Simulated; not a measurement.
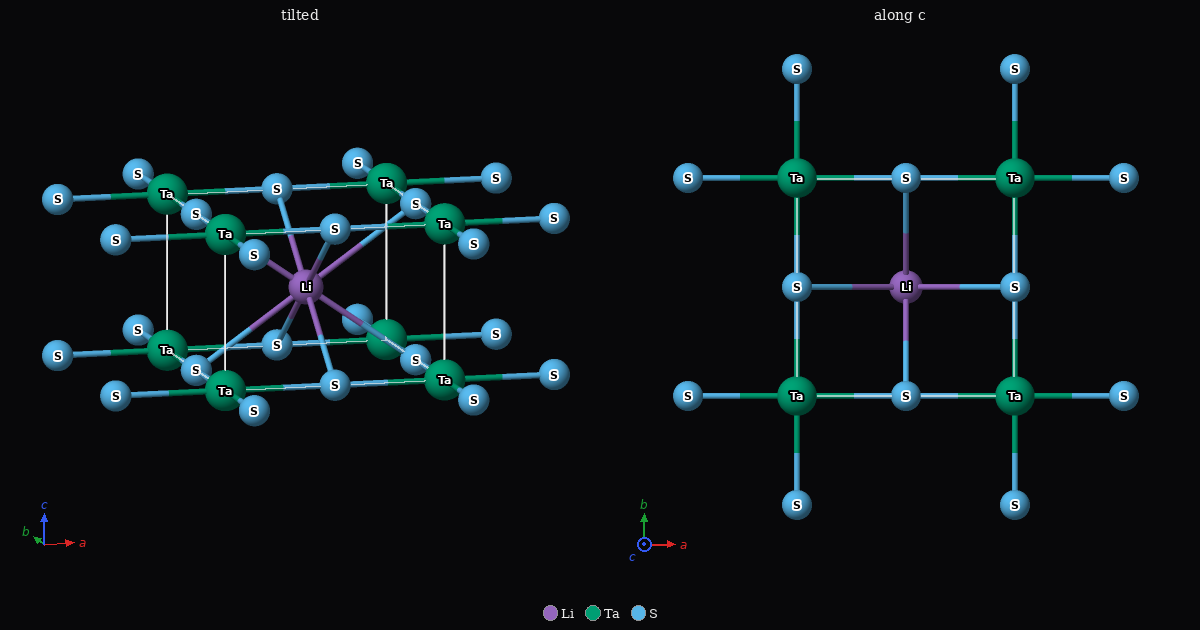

An orthographic ball-and-stick view of the structure, slightly off an axis and along the c axis. The wireframe shows the conventional unit cell. A few atoms beyond the faces are included. Cell: a = 4.75 Å, b = 4.75 Å, c = 3.33 Å, α = 90.00°, β = 90.00°, γ = 90.00°.

The model was built from a structure type filled with these elements by a generator (whether the compound takes this form wasn't checked). Earlier steps of the study may have refined or changed the cell and positions. It was run through an electronic-structure code as a DFT input.

> Give a description of the structure.

This is LiTaS2. The symmetry is that of P4/mmm (No. 123), on a primitive tetragonal lattice. There are 4 atoms in the cell: 1 Li, 1 Ta, 2 S. The neighbours of Li are eight S in a cubic arrangement at about 2.9 Å. About every Ta there are four S in a square planar arrangement at about 2.4 Å. The coordination shell of S holds four Li and two Ta in a distorted octahedral arrangement (about 2.9 Å to Li, 2.4 Å to Ta). Not all metal-metal contacts are counted. With all bonds counted the structure is a three-dimensional framework. Leaving out the bonds to Li, what remains is TaS2 layers parallel to (001).

Calculation details: unnamed code, DFT PBE, scalar-relativistic, plane waves, PAW; an energy cutoff of 420 eV, a 10×10×14 k-point grid, Gaussian smearing of 0.1 eV, no spin polarisation.

> Does it come out as a metal, or with a gap?

A metal: bands cross the Fermi level.

> What net charge does each kind of atom have (Bader)?

Li +0.91 e; Ta +1.42 e; S -1.17 e.

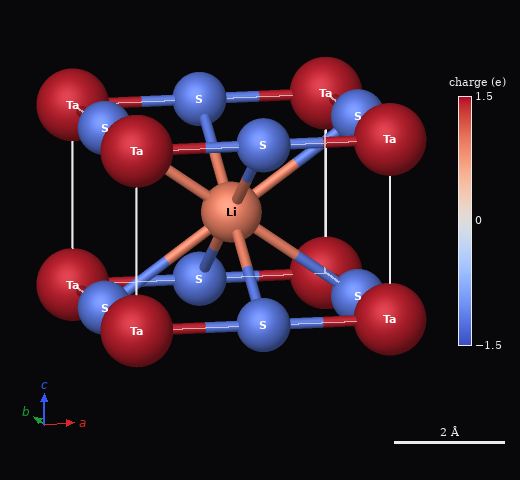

The atoms coloured by those charges. The run's cell of 4 atoms is drawn.

> Are forces and stress small enough to call this relaxed?

Yes. All forces vanish to within 0.01 eV/Å. The pressure is 0.0 GPa, close to zero.

Timing: the PBE single point behind this (4 atoms in its input) needed 72 s of wall time on one thread of Arm Neoverse V1, with a peak memory of 0.55 GiB. Command: `dft run input.yaml --threads 1 --pin off --max-ram 2048MiB --backend cpu --events-out ev --progress --plain --runs-dir out`. The host was shared, so the time is rough. The program was a development build.
